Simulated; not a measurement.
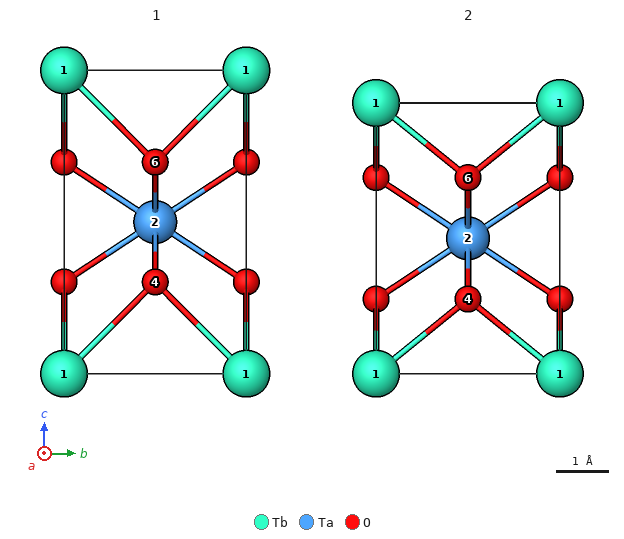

Two geometries of crystalline TbTaO4 (a generated structure, set up in P4/mmm) (coarse preliminary run), drawn at one scale. One is the start of a relaxation, the other its converged end. Style: ball-and-stick. Shown: the cell of the calculation, along the a axis.

Level of theory: DFT PBE, scalar-relativistic, plane waves, PAW; 4f electrons in the core of a trivalent norm-conserving potential. (plane-wave cutoff 690 eV; k-point mesh 6 × 6 × 4; occupations gaussian; smearing width 0.1 eV; no spin polarisation; cell and atoms relaxed; force threshold 0.04 eV/Å; at most 70 steps)

Question: Which one is relaxed?

Answer: Structure 2 is the relaxed one. Over 5 accepted moves (6 points after the start) the energy falls by 274 meV per atom. The largest force component goes from 2.1 to 0.0028 eV/Å. The pressure goes from −11.24 to 0.01 GPa. At 1 point the geometry stayed and the basis and grid were re-selected for the new cell (energy shift of 0.1 meV per atom at most each time). The largest moves relative to the cell, 0.14 Å, are those of O atoms. Ta and Tb stay in place. The volume changes by −9.2 %, with a = b 3.567 → 3.596 Å (+0.8 %), c 5.932 → 5.296 Å (−10.7 %). Some distances before and after: O–Tb 2.530 → 2.316 Å, Tb–Tb 3.567 → 3.596 Å, O–Ta 2.134 → 2.156 Å. Bond angles that change, for instance: Tb–O–Tb 89.6° → 101.9°, Tb–O–Ta 112.9° → 110.3°. The space group stays P4/mmm (No. 123). The run took 2.9 min on 1 thread of Intel(R) Xeon(R) Processor @ 2.50GHz (Skylake/Cascade Lake) (shared host), peak memory 0.45 GiB.
